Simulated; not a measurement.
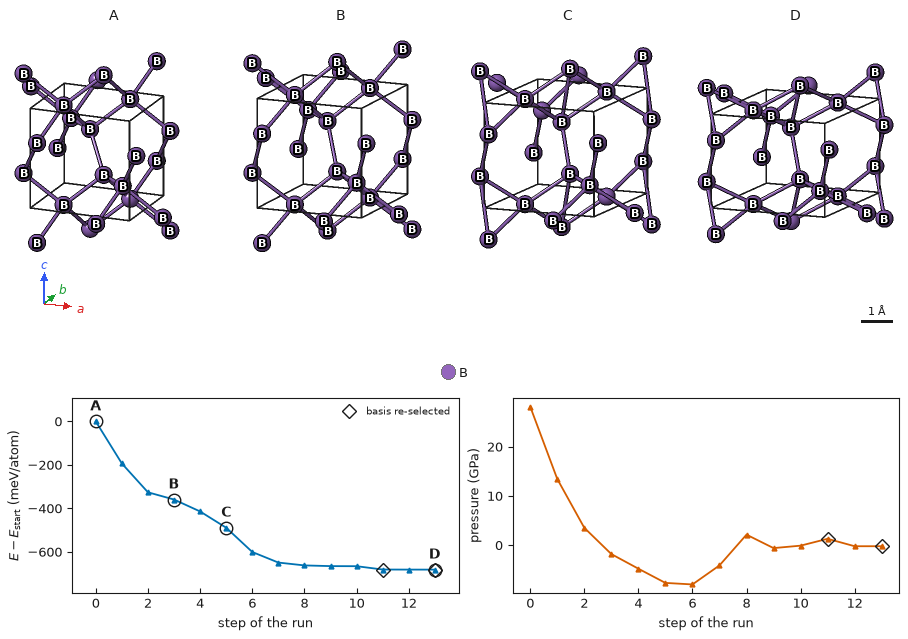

Frames of a relaxation of solid B (a generated structure, set up in Cmme) (coarse preliminary run), marked on the history of the run. Style: ball-and-stick. Shown: the cell of the calculation, slightly off an axis.

These are results of DFT PBE, scalar-relativistic, plane waves, PAW, not measurements. (plane-wave cutoff 420 eV; k-point mesh 6 × 6 × 6; occupations gaussian; smearing width 0.1 eV; no spin polarisation; cell and atoms relaxed; force threshold 0.04 eV/Å; at most 70 steps)

Describe the path.

After 11 accepted moves (13 points after the start) the energy has fallen by 681 meV per atom. Largest force component: 1.1 eV/Å at the start, 0.0068 eV/Å at the end. Pressure: 28.15 GPa at the start and −0.20 GPa at the end. The SCF was repeated twice at an unchanged geometry on a basis and grid sized afresh for the cell, which shifted the energy by 15.3 meV per atom at most. The largest moves relative to the cell, 0.23 Å, are those of B atoms. The drawn cell changes as follows: a = b 3.692 → 3.912 Å (+5.9 %), c 3.331 → 3.134 Å (−5.9 %), γ 101.6° → 82.0°; the volume changes by +6.8 %. Among the contacts that change: B–B 2.333 → 2.951 Å, B–B 2.385 → 1.769 Å, B–B 1.672 → 1.764 Å, B–B 1.668 → 1.720 Å. Among the angles between lasting bonds that change: B–B–B 91.3° → 61.9°, B–B–B 88.7° → 118.1°, B–B–B 103.5° → 125.5°. The space group stays Cmme (No. 67). Energy changes below include the shifts from bases selected anew. From step 0 to 3: B atoms move most (0.12 Å), volume +10.6 %, energy −359 meV per atom. From step 3 to 5: B atoms move most (0.08 Å), volume +0.6 %, energy −130 meV per atom. From step 5 to 13: B atoms move most (0.08 Å), volume −4.0 %, energy −193 meV per atom.

```json
{"step": "0", "E − E(0), meV/atom": "0.00", "largest force component, eV/Å": "1.1169", "pressure, GPa": "28.15", "volume, Å³/atom": "7.412", "note": ""}
{"step": "1", "E − E(0), meV/atom": "-193.27", "largest force component, eV/Å": "1.1637", "pressure, GPa": "13.46", "volume, Å³/atom": "7.797", "note": ""}
{"step": "2", "E − E(0), meV/atom": "-325.73", "largest force component, eV/Å": "0.5425", "pressure, GPa": "3.54", "volume, Å³/atom": "8.051", "note": ""}
{"step": "3", "E − E(0), meV/atom": "-359.03", "largest force component, eV/Å": "0.5585", "pressure, GPa": "-1.79", "volume, Å³/atom": "8.194", "note": ""}
{"step": "4", "E − E(0), meV/atom": "-413.90", "largest force component, eV/Å": "0.9847", "pressure, GPa": "-4.76", "volume, Å³/atom": "8.248", "note": ""}
{"step": "5", "E − E(0), meV/atom": "-488.71", "largest force component, eV/Å": "1.2306", "pressure, GPa": "-7.65", "volume, Å³/atom": "8.247", "note": ""}
{"step": "6", "E − E(0), meV/atom": "-600.32", "largest force component, eV/Å": "1.1397", "pressure, GPa": "-7.96", "volume, Å³/atom": "8.127", "note": ""}
{"step": "7", "E − E(0), meV/atom": "-648.92", "largest force component, eV/Å": "0.4265", "pressure, GPa": "-4.10", "volume, Å³/atom": "7.957", "note": ""}
{"step": "8", "E − E(0), meV/atom": "-662.02", "largest force component, eV/Å": "0.1195", "pressure, GPa": "2.15", "volume, Å³/atom": "7.833", "note": ""}
{"step": "9", "E − E(0), meV/atom": "-665.23", "largest force component, eV/Å": "0.0968", "pressure, GPa": "-0.58", "volume, Å³/atom": "7.875", "note": ""}
{"step": "10", "E − E(0), meV/atom": "-665.67", "largest force component, eV/Å": "0.0072", "pressure, GPa": "-0.08", "volume, Å³/atom": "7.869", "note": ""}
{"step": "11", "E − E(0), meV/atom": "-680.95", "largest force component, eV/Å": "0.0144", "pressure, GPa": "1.31", "volume, Å³/atom": "7.869", "note": "same geometry, new basis"}
{"step": "12", "E − E(0), meV/atom": "-681.27", "largest force component, eV/Å": "0.0068", "pressure, GPa": "-0.20", "volume, Å³/atom": "7.916", "note": ""}
{"step": "13", "E − E(0), meV/atom": "-681.38", "largest force component, eV/Å": "0.0068", "pressure, GPa": "-0.20", "volume, Å³/atom": "7.916", "note": "same geometry, new basis"}
```

Cost: the PBE cell relaxation behind this (6 atoms in its input) needed 36 s on one thread of Arm Neoverse V1, with a peak memory of 0.31 GiB. Command: `dft run input.yaml --threads 1 --pin off --max-ram 2560MiB --backend cpu --events-out ev --progress --plain --runs-dir out`. The host was shared with other jobs. The program was a development build.
